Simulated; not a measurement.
**A series of single points on Mn**

System: Mn (Pm-3m, 1 atom in the cell).
Method: DFT, PBEsol, plane waves (420 eV) with PAW, scalar-relativistic, no spin polarisation.

The 6 runs differ only in the geometry, by an even scaling of the cell at fixed fractional positions.

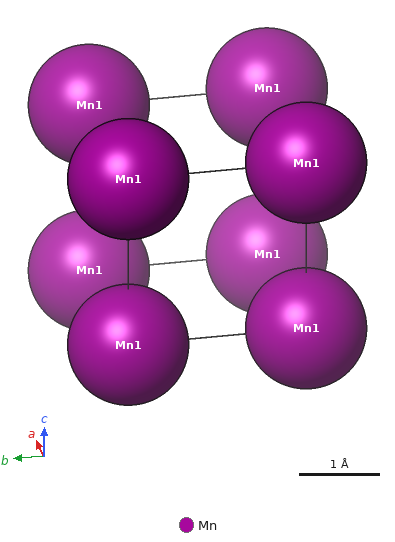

Figure 1. The structure of run 4 (spheres-only view of the cell of the calculation, seen at an oblique angle; atoms are numbered from 1 in the order of the input).

### Input of run 4
```yaml
crystal:
  lattice:
    - [2.2828380764, 0.0, 0.0]
    - [0.0, 2.2828380764, 0.0]
    - [0.0, 0.0, 2.2828380764]
  atoms:
    - { symbol: Mn, position: [0.0, 0.0, 0.0] }
hamiltonian:
  xc: pbesol
  pseudopotentials:
    kind: paw
    paw:
      Mn: "pseudopotentials/Mn.paw"
basis:
  ecutwfc: 420
  fft_grid_basis: typed
kpoints:
  mp_grid: { grid: [16, 16, 16], shift: [0, 0, 0] }
magnetization:
  spin_polarized: false
scf:
  occupations: { method: fermi_dirac, width: 0.1 }
  lower_state_search: "off"
output:
  stress: true
```

Lattice vectors (Å) and fractional positions of run 4:
```
   2.282838    0.000000    0.000000
   0.000000    2.282838    0.000000
   0.000000    0.000000    2.282838
Mn  0.000000  0.000000  0.000000
```

Run 2 differs from it as follows:
```diff
-    - [2.2828380764, 0.0, 0.0]
-    - [0.0, 2.2828380764, 0.0]
-    - [0.0, 0.0, 2.2828380764]
+    - [2.1914249592, 0.0, 0.0]
+    - [0.0, 2.1914249592, 0.0]
+    - [0.0, 0.0, 2.1914249592]
```

### Results, with one run withheld

| run | volume per atom (Å³) | free energy per atom, from the lowest run given (meV) | pressure (GPa) |
| --- | --- | --- | --- |
| 1 | 10.066 | 150.20 | 39.18 |
| 2 | 10.524 | ? | ? |
| 3 | 11.439 | 0.00 | 0.02 |
| 4 | 11.897 | 12.38 | −8.39 |
| 5 | 12.354 | 46.42 | −15.20 |
| 6 | 12.812 | 97.96 | −20.69 |

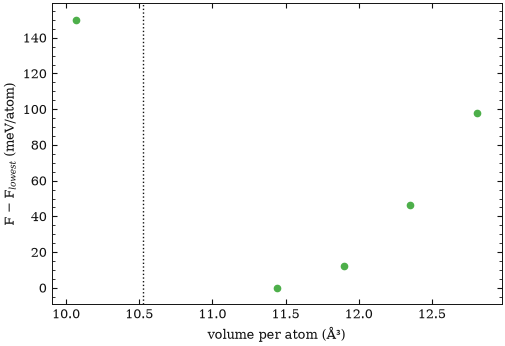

Figure 2. Free energy per atom of the runs given; the dotted line marks run 2.

Estimate the energy of run 2 from the others.

A cubic polynomial in V^(−2/3) (the Birch–Murnaghan form), fitted to the 5 runs given, misses them by at most 0.03 meV per atom. With x = V^(−2/3) − 0.19462 Å⁻², it reads F = 2.6477 − 2261 x + 4.7962e+05 x² + 3.7381e+05 x³ (meV per atom). At run 2 it gives 61.67 meV per atom, and the run itself gives 61.84. The slope of the fit gives a pressure −dF/dV of 23.25 GPa there, and the run prints 23.27 GPa. The fit has its minimum at 11.439 Å³ per atom, where V d²F/dV² gives 233 GPa: the bulk modulus at this level, since symmetry fixes the shape and the positions.

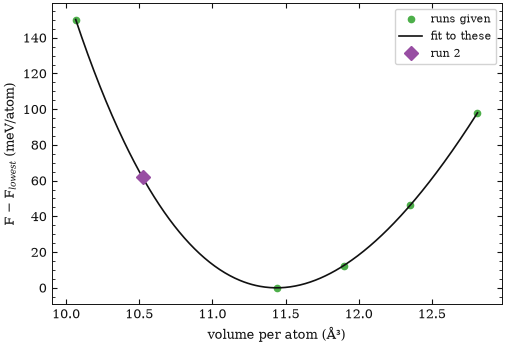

Figure 3. The fit and the withheld run.

### Output, shortened to warnings, some set-up lines, iterations and results (run 2)
```
Warning: [file] the record states the generating functional pbe (its physics header spells it `PBE`), which answers neither for hamiltonian.xc's functional nor for the pbesol family's — results may be inconsistent (PPs are generated against a specific XC)
Basis set: ecut = 420 eV, 203 PW (Γ)
Symmetry: 48 space group operations
k-points: 165 of 4096
Initial density: superposition of atomic densities (neutral atoms: chi_scale 0, normalization atom), corrected by the library's trained network
[...]
SCF iter   1: F=—  HF=-3867.788479 eV  |F-HF|=—  |Δ(HF+E_count)|=         —  Δρ=1.47e-2  dr2=1.16e-2  ethr=1.77e-3  ⟨swp⟩=3.9  Hψ=9334  notcnv=0
SCF iter   2: F=—  HF=-3867.785714 eV  |F-HF|=—  |Δ(HF+E_count)|=   2.77e-3  Δρ=1.83e-3  dr2=1.10e-4  ethr=7.73e-5  ⟨swp⟩=2.5  Hψ=4641  notcnv=0  defer=4
SCF iter   3: F=—  HF=-3867.785749 eV  |F-HF|=—  |Δ(HF+E_count)|=   3.54e-5  Δρ=1.12e-3  dr2=4.03e-5  ethr=7.36e-7  ⟨swp⟩=2.6  Hψ=3230  notcnv=0  defer=4
SCF iter   4: F=—  HF=-3867.785772 eV  |F-HF|=—  |Δ(HF+E_count)|=   2.29e-5  Δρ=3.93e-4  dr2=4.86e-6  ethr=2.69e-7  ⟨swp⟩=1.9  Hψ=3101  notcnv=0  defer=4
SCF iter   5: F=—  HF=-3867.785777 eV  |F-HF|=—  |Δ(HF+E_count)|=   4.82e-6  Δρ=1.20e-4  dr2=5.55e-7  ethr=3.24e-8  ⟨swp⟩=2.4  Hψ=2810  notcnv=0  defer=4
SCF iter   6: F=-3867.785777 eV  HF=-3867.785777 eV  |F-HF|=3.65e-10  |Δ(HF+E_count)|=   1.46e-7  Δρ=1.57e-5  dr2=9.44e-9  ethr=6.67e-10  ⟨swp⟩=4.1  Hψ=6497  notcnv=0
SCF 1 converged in 6 iterations: F = -3867.785777 eV  dr2 = 9.44e-9
SCF converged after 6 iterations
Free energy (F): -3867.785777 eV
Harris-Foulkes:  -3867.785777 eV  (|F-HF|=3.65e-10)
Internal energy: -3867.732599 eV  (E = F + TS)
E sigma→0 (E₀):  -3867.759188 eV
Entropy (-TS):   -0.053178 eV (-53.178 meV/atom)
Fermi energy:    21.059093 eV
--- Per-component energies (eV) ---
  E_band       = -149.500138
  E_kinetic    = 313.736302
  E_local      = -1622.250576  (includes V_loc(G=0)·N_el)
  E_nonlocal   = 241.724201
  E_hartree    = 681.575774
  E_xc         = -115.686853
  E_vxc        = -148.868910  (∫ρ·V_xc dr)
  E_paw        = -1269.594679  (= ΣΔE_a)
  E_vpaw       = -296.996578  (= ΣTr[D̂ρ^β])
  E_aug_tail   = -0.000009  (compensation charges beyond the density's cutoff)
  E_ewald      = -2097.406409
  E_core_change = 0.169650  (= ΣΔE_core)
  E_smearing   = -0.053178  (= −TS)
  E_closure    = 0.000000  (closes the sum)
  Σ components = -3867.785777   (vs F -3867.785777, Δ=0.00e0)
--- Stress (GPa, compression-positive) ---
       23.270286       0.000000       0.000000
        0.000000      23.270286       0.000000
        0.000000       0.000000      23.270286
  P = ⅓ Tr σ = 23.2703 GPa (232.703 kbar)
```

Warnings of the run: the PAW datasets were made with another functional. The run has no spin polarisation, so a magnetic state may lie lower.

Run times: 6 timed runs behind this (PBEsol equation of state) took 0.7 to 0.75 s of wall time each (median 0.72 s), on 2 threads (processor not recorded). The program was a development build.
